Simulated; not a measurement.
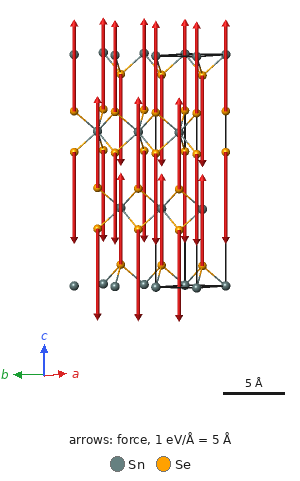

Starting geometry of crystalline SnSe2 (built on the 3R (MoS2) bulk type) with the computed forces as red arrows. The picture is a ball-and-stick view of the conventional cell (3 times the calculation's cell), repeated 1 × 3 × 1 with one cell outlined, seen from a free direction. Lengths and directions refer to the drawn axes.

Method: DFT, PBEsol, plane waves, PAW. (plane-wave cutoff 420 eV; k-point mesh 8 × 8 × 8; occupations fermi dirac; smearing width 0.03 eV; no spin polarisation; cell and atoms relaxed; force threshold 0.01 eV/Å; at most 120 steps)

Q: Is this structure relaxed? If not, where do the atoms go?

A: It isn't relaxed: the largest force vector, on Se atoms, is 1.51 eV/Å. The atoms end up moving mostly along the starting forces (cosine between the two patterns 1.00). Over 7 accepted moves (8 points after the start) the energy falls by 263 meV per atom. Largest force component: 1.5 eV/Å at the start, 0.0023 eV/Å at the end. Pressure: 16.53 GPa at the start and 0.01 GPa at the end. At 1 point the geometry stayed and the basis and grid were re-selected for the new cell (energy shift of 1.1 meV per atom at most each time). The atom that moves furthest relative to the cell is a Se atom (0.24 Å along −c). Largest moves by element: Se 0.24 Å, Sn 0.02 Å. Cell: a = b 3.447 → 3.844 Å (+11.5 %), c 19.008 → 16.864 Å (−11.3 %). Volume +10.3 %. Among the contacts that change: Se–Se 3.575 → 3.106 Å, Se–Sn 2.607 → 2.826 Å, Se–Sn 2.607 → 2.795 Å. Bond angles that change, for instance: Se–Sn–Se 80.4° → 75.7°, Se–Sn–Se 82.8° → 86.9°, Sn–Se–Sn 82.8° → 86.9°. The space group stays R3m (No. 160).

Cost: the PBEsol relaxation behind this (3 atoms in its input) needed 31 s of wall time on 2 threads of AMD EPYC 7R13 (Zen 3), with a peak memory of 0.63 GiB. Launch command: `dft run input.yaml --threads 2 --pin off --max-ram 20275MiB --backend cpu --events-out ev --progress --plain --runs-dir out`. The host was shared, and the program was a development build.
